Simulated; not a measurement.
# Polarity and tunnelling in Mg/AlN/TaN, part 2 of 7

Both polarities of the barrier in Mg/AlN/TaN, relaxed and compared. The lower electrode is Mg hcp(0001), the upper one TaN rock salt(111); the barrier is AlN zinc blende(111) (whole bilayers). In the first transport cell, after relaxation, the nearest pair of electrode and barrier is Mg–N at 2.44 Å, at a slant, at the lower face and Ta–Al at 3.14 Å, at a slant, at the upper one. All share a net of side 3.151 Å, which strains the lower electrode by -1.2 %, the upper one by +0.8 % and the barrier by +1.3 %, against typed lattice constants near PBE's. The first steps treat the bulk electrodes alone.

PBE DFT, plane waves, PAW files (the session's first sound run).

So far: Set-up; Layer spacing of the electrode, 2 atoms, electrode Mg hcp(0001).

### Step 3. Layer spacing of the electrode, 6 atoms, electrode TaN rock salt(111)

System of this step: TaN. The structure is trigonal, space group R-3m (No. 166). The conventional cell has a = 3.151 Å, b = 3.151 Å, c = 7.612 Å, α = 90.00°, β = 90.00°, γ = 120.00°. Ta has 6 N at 2.22 Å nearest. Nearest to N lie 6 Ta at 2.22 Å. Farther neighbours and most contacts between anions are not listed.

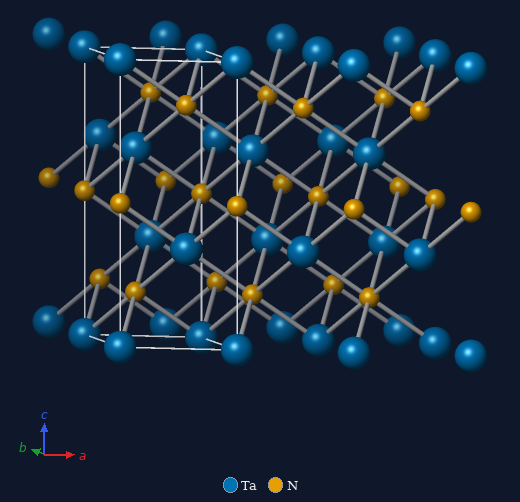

The cell of this step (tantalum blue, nitrogen orange). Bonds to atoms that aren't drawn are left out. 3×2×1 cells are drawn. Some periodic images of atoms are drawn too.

The electrode is held to the junction's net and relaxed along the normal; its spacing is used for the ideal lead layers.

input.yaml

```yaml
crystal:
  lattice:
    - [3.151, 0.0, 0.0]
    - [-1.5755, 2.7288460473, 0.0]
    - [0.0, 0.0, 7.6117902424]
  atoms:
    - { symbol: Ta, position: [0.0, 0.0, 0.0] }
    - { symbol: "N", position: [0.3333333333, 0.6666666667, 0.1666666667] }
    - { symbol: Ta, position: [0.6666666667, 0.3333333333, 0.3333333333] }
    - { symbol: "N", position: [0.0, 0.0, 0.5] }
    - { symbol: Ta, position: [0.3333333333, 0.6666666667, 0.6666666667] }
    - { symbol: "N", position: [0.6666666667, 0.3333333333, 0.8333333333] }
kpoints:
  mp_grid: { grid: [12, 12, 4] }
scf:
  occupations: { method: fermi_dirac, width: 0.1 }
  max_iter: 150
hamiltonian:
  xc: pbe
relax:
  f_tol: 0.01
  max_steps: 40
  cell: { fix: [a, b, angles] }
```

The run is started by

```sh
dft run input.yaml --threads 4 --pin off --max-ram 10240MiB --backend cpu --events-out ev --progress --plain --runs-dir out
```

Numbers of over 12 decimals in the logs are rounded to 6 here.

The program printed:

```text
[...]
Crystal: 6 atoms, lattice volume = 65.451 Å³
Basis set: ecut = 420 eV, 1261 PW (Γ), exchange–correlation on 48×48×108 points (8 copies of the dense FFT grid, shifted against one another)
Bands: 33, of which v1, the nominal top of the filled ones, is band 27 counted from 1 (26 counted from 0)
Symmetry: 36 space group operations
[...]
k-points: 69 of 576
[...]
SCF iter   1: F=—  HF=-30953.785812 eV  |F-HF|=—  |Δ(HF+E_count)|=         —  Δρ=1.74e-3  dr2=7.31e-4  ethr=1.77e-3  ⟨swp⟩=5.5  Hψ=20101  notcnv=0  defer=13
automatic band count: the SCF goes on with 39 bands, as 33 were too few: the levels above may hold too much charge
[...]
SCF iter   2: F=—  HF=-30953.785904 eV  |F-HF|=—  |Δ(HF+E_count)|=   9.16e-5  Δρ=9.98e-4  dr2=2.21e-4  ethr=1.35e-6  ⟨swp⟩=2.0  Hψ=5129  notcnv=0  defer=13
[...]
SCF iter   6: F=-30953.786308 eV  HF=-30953.786308 eV  |F-HF|=1.78e-10  |Δ(HF+E_count)|=   1.16e-8  Δρ=1.00e-6  dr2=2.87e-10  ethr=3.89e-11  ⟨swp⟩=2.1  Hψ=7936  notcnv=0
SCF 1 converged in 6 iterations: F = -30953.786308 eV  dr2 = 2.87e-10
[...]
relax step   1: F+E_penalty+E_count = -30953.78630757 eV  Δ(F+E_penalty+E_count) = +0.000e0 eV  max|allowed force component| = 5.758e-27 eV/Å  Δτ_max = 0.0000 Å  P = -3.936 GPa  Ω = 65.451 Å³  fix = [a, b, alpha, beta, gamma]  reactions: a -4.377, b -4.377 GPa  (6 SCF iters, dr2 threshold 1.00e-7 eV, accepted)
Crystal: 6 atoms, lattice volume = 64.759 Å³
Bands: 39, of which v1, the nominal top of the filled ones, is band 27 counted from 1 (26 counted from 0)
[...]
SCF iter   6: F=-30953.791629 eV  HF=-30953.791629 eV  |F-HF|=1.42e-10  |Δ(HF+E_count)|=   2.26e-9  Δρ=7.08e-7  dr2=3.22e-10  ethr=1.97e-11  ⟨swp⟩=1.2  Hψ=7015  notcnv=0
SCF 2 converged in 6 iterations: F = -30953.791629 eV  dr2 = 3.22e-10
relax step   2: F+E_penalty+E_count = -30953.79162861 eV  Δ(F+E_penalty+E_count) = -5.321e-3 eV  max|allowed force component| = 1.784e-26 eV/Å  Δτ_max = 0.0000 Å  P = -0.481 GPa  Ω = 64.759 Å³  energy of the carried Pulay correction = +2.125e-3 eV  fix = [a, b, alpha, beta, gamma]  reactions: a -1.537, b -1.537 GPa  (6 SCF iters, dr2 threshold 6.00e-7 eV, accepted)
Crystal: 6 atoms, lattice volume = 65.000 Å³
[...]
SCF iter   6: F=-30953.792076 eV  HF=-30953.792076 eV  |F-HF|=3.64e-12  |Δ(HF+E_count)|=  3.42e-10  Δρ=2.47e-7  dr2=2.77e-11  ethr=4.19e-12  ⟨swp⟩=1.0  Hψ=6813  notcnv=0
SCF 3 converged in 6 iterations: F = -30953.792076 eV  dr2 = 2.77e-11
relax step   3: F+E_penalty+E_count = -30953.79207597 eV  Δ(F+E_penalty+E_count) = -4.474e-4 eV  max|allowed force component| = 5.636e-27 eV/Å  Δτ_max = 0.0000 Å  P = -1.708 GPa  Ω = 65.000 Å³  energy of the carried Pulay correction = +1.382e-3 eV  fix = [a, b, alpha, beta, gamma]  reactions: a -2.542, b -2.542 GPa  (6 SCF iters, dr2 threshold 6.00e-7 eV, accepted)
[...]
relax step   4: F+E_penalty+E_count = -30953.79084972 eV  Δ(F+E_penalty+E_count) = +1.226e-3 eV  max|allowed force component| = 6.861e-28 eV/Å  Δτ_max = 0.0000 Å  P = -1.740 GPa  Ω = 65.000 Å³  fix = [a, b, alpha, beta, gamma]  reactions: a -2.560, b -2.560 GPa  stress off target by 9.90e-2 GPa on what of the cell is left free  SCF on the basis re-selected at this cell (its energy is not comparable with the rows above)  (8 SCF iters)
[...]
relax step   5: F+E_penalty+E_count = -30953.79089773 eV  Δ(F+E_penalty+E_count) = -4.801e-5 eV  max|allowed force component| = 3.886e-27 eV/Å  Δτ_max = 0.0000 Å  P = -1.668 GPa  Ω = 64.986 Å³  energy of the carried Pulay correction = +4.354e-5 eV  fix = [a, b, alpha, beta, gamma]  reactions: a -2.502, b -2.502 GPa  (6 SCF iters, dr2 threshold 2.45e-8 eV, accepted)
[...]
SCF iter   1: F=—  HF=-30953.790767 eV  |F-HF|=—  |Δ(HF+E_count)|=         —  Δρ=2.99e-6  dr2=7.03e-10  ethr=4.47e-8  ⟨swp⟩=3.4  Hψ=17689  notcnv=0
eigensolver tolerance schedule: the retry pair's looser diagonalisation over-reported the residual by 34371.64 of it (diagonalisation noise at 0.98 of the residual, at the tolerance the schedule requests for it); recorded, not acted on — ethr = c·dr2/N_el stays at c = 1.0e-1
SCF iter   2: F=—  HF=-30953.790820 eV  |F-HF|=—  |Δ(HF+E_count)|=   5.28e-5  Δρ=1.91e-6  dr2=2.77e-10  ethr=1.30e-12  ⟨swp⟩=3.5  Hψ=6375  notcnv=0
[...]
SCF iter   7: F=-30953.790820 eV  HF=-30953.790820 eV  |F-HF|=0.00e0  |Δ(HF+E_count)|=  1.46e-11  Δρ=2.83e-10  dr2=3.58e-17  ethr=1.00e-12  ⟨swp⟩=1.0  Hψ=5658  notcnv=0
SCF 6 converged in 7 iterations: F = -30953.790820 eV  dr2 = 3.58e-17
relax step   6: F+E_penalty+E_count = -30953.79082018 eV  Δ(F+E_penalty+E_count) = +7.755e-5 eV  max|allowed force component| = 1.779e-28 eV/Å  Δτ_max = 0.0000 Å  P = -1.669 GPa  Ω = 64.986 Å³  fix = [a, b, alpha, beta, gamma]  reactions: a -2.502, b -2.502 GPa  stress off target by 3.39e-3 GPa on what of the cell is left free  SCF on the basis re-selected at this cell (its energy is not comparable with the rows above)  (7 SCF iters)
[...]
SCF converged after 7 iterations
Free energy (F): -30953.790820 eV
[...]
Internal energy: -30953.711209 eV  (E = F + TS)
E sigma→0 (E₀):  -30953.751015 eV
Entropy (-TS):   -0.079611 eV (-13.268 meV/atom)
Fermi energy:    21.270019 eV
[...]
--- Stress (GPa, compression-positive) ---
       -2.501733       0.000000       0.000000
        0.000000      -2.501733      -0.000000
        0.000000      -0.000000      -0.003386
  P = ⅓ Tr σ = -1.6690 GPa (-16.690 kbar)
--- Relaxed structure (4 steps of the walk, 4 accepted, 2 SCFs on fresh bases) ---
[...]
cell:  # Å, volume = 64.9858 Å³
    - [3.151000, 0, 0]
    - [-1.575500, 2.728846, 0]
    - [0, 0, 7.557723]
  atoms:
    - { symbol: Ta, position: [0, 0, 0] }
    - { symbol: N, position: [0.333333, 0.666667, 0.166667] }
    - { symbol: Ta, position: [0.666667, 0.333333, 0.333333] }
    - { symbol: N, position: [0, 0, 0.5] }
    - { symbol: Ta, position: [0.333333, 0.666667, 0.666667] }
    - { symbol: N, position: [0.666667, 0.333333, 0.833333] }
```

Wall time 12 s (4 threads of Arm Neoverse V1, shared host); peak memory 0.46 GiB.

Step by step:

```csv
step,energy less that of the first step (eV),largest force component (eV/Å),pressure (GPa),volume (Å³)
1,0.0000,0.0000,-3.94,65.45
2,-0.0053,0.0000,-0.48,64.76
3,-0.0058,0.0000,-1.71,65.00
4*,-0.0045,0.0000,-1.74,65.00
5,-0.0046,0.0000,-1.67,64.99
6*,-0.0045,0.0000,-1.67,64.99
```

Relaxation steps marked * repeat the geometry before them on a plane-wave basis chosen anew for their cell, so energy and pressure can jump there.

Forces are held to the 36 operations that the run works with; a distortion that breaks them can't arise in this run.

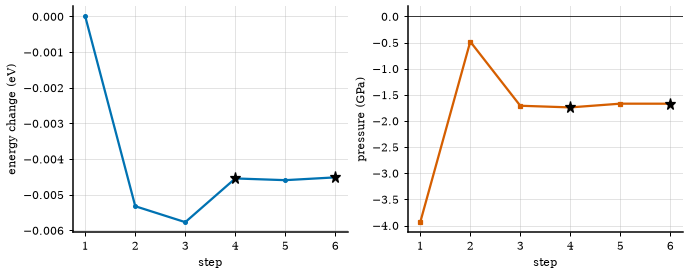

Energy and pressure along the relaxation. Stars mark steps on a basis chosen anew.

```csv
"conventional cell, symmetrised",before,after,change
a (Å),3.151,3.151,-0.0 %
b (Å),3.151,3.151,-0.0 %
c (Å),7.612,7.558,-0.7 %
volume (Å³/atom),10.91,10.83,-0.7 %
```

Final coordinates:

```cif
data_structure
_symmetry_space_group_name_H-M 'P 1'
_symmetry_Int_Tables_number 1
_cell_length_a 3.1510
_cell_length_b 3.1510
_cell_length_c 7.5577
_cell_angle_alpha 90.000
_cell_angle_beta 90.000
_cell_angle_gamma 120.000
_cell_volume 64.99
loop_
_atom_site_label
_atom_site_type_symbol
_atom_site_fract_x
_atom_site_fract_y
_atom_site_fract_z
_atom_site_occupancy
Ta1 Ta 0.00000 0.00000 0.00000 1
N2 N 0.33333 0.66667 0.16667 1
Ta3 Ta 0.66667 0.33333 0.33333 1
N4 N 0.00000 0.00000 0.50000 1
Ta5 Ta 0.33333 0.66667 0.66667 1
N6 N 0.66667 0.33333 0.83333 1
```

Numbers from this step:

```
free energy  : -30953.7908 eV
Fermi energy : 21.27 eV
pressure     : -1.669 GPa
```

[end of part 2 of 7]

[Logs are printed without paths, hosts, clocks, repeated set-up lines and the standing remarks that a program may print on its own settings, such as how far it seeks lower states.]

[Hosts, paths, dates, database ids (printed as entryN), source tags and the programs' standing remarks are cut or masked in the printed files.]
